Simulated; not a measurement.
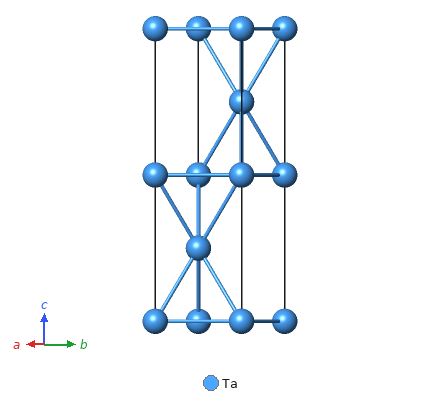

Ta (P6_3/mmc, No. 194): coordinates from a relaxation with DFT r2SCAN, scalar-relativistic, plane waves, PAW; the starting structure was generated, so it need not be a known form of this composition.

```cif
data_structure
_symmetry_space_group_name_H-M 'P6_3/mmc'
_symmetry_Int_Tables_number 194
_cell_length_a 2.9351
_cell_length_b 2.9351
_cell_length_c 9.9516
_cell_angle_alpha 90.000
_cell_angle_beta 90.000
_cell_angle_gamma 120.000
_cell_volume 74.25
loop_
_atom_site_label
_atom_site_type_symbol
_atom_site_symmetry_multiplicity
_atom_site_Wyckoff_symbol
_atom_site_fract_x
_atom_site_fract_y
_atom_site_fract_z
_atom_site_occupancy
Ta1 Ta 2 a 0.00000 0.00000 0.00000 1
Ta2 Ta 2 d 0.33333 0.66667 0.75000 1
```

**What will a projected-potential map along [210] show? Computed as the sum of neutral-atom potentials (tabulated electron scattering factors, B = 0.5 Å²) projected along the beam and smoothed by 0.25 Å; brighter is more positive.**

The columns repeat on a rectangular net of 1.47 × 2.49 Å (plane group p2mm). All columns are alike (Ta). The shortest distance between visible columns is 1.47 Å in projection. Along the beam the structure repeats every 5.08 Å (by the cell; the image doesn't show it).

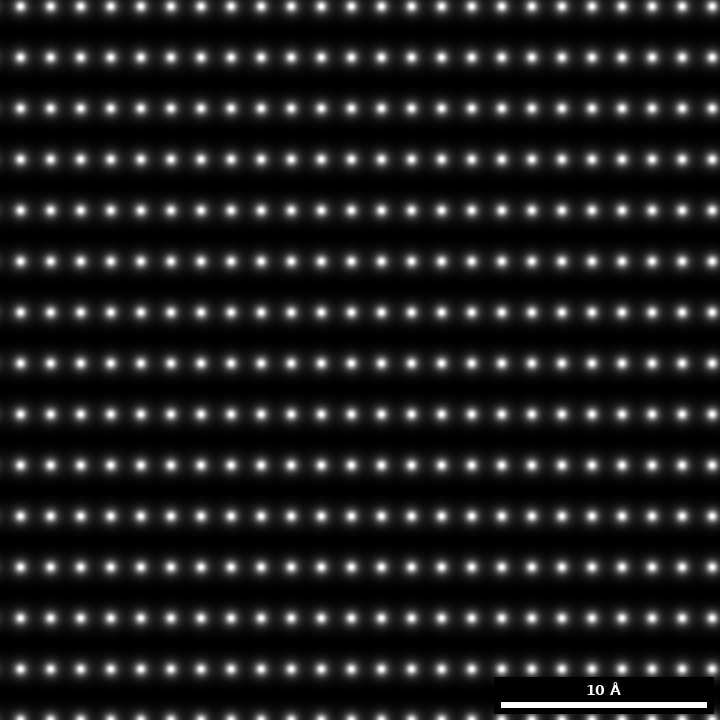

The simulated image.

Timing: the r2SCAN cell relaxation behind this (4 atoms in its input) needed 81 s (wall time) on one thread (processor not recorded). The program was a development build.
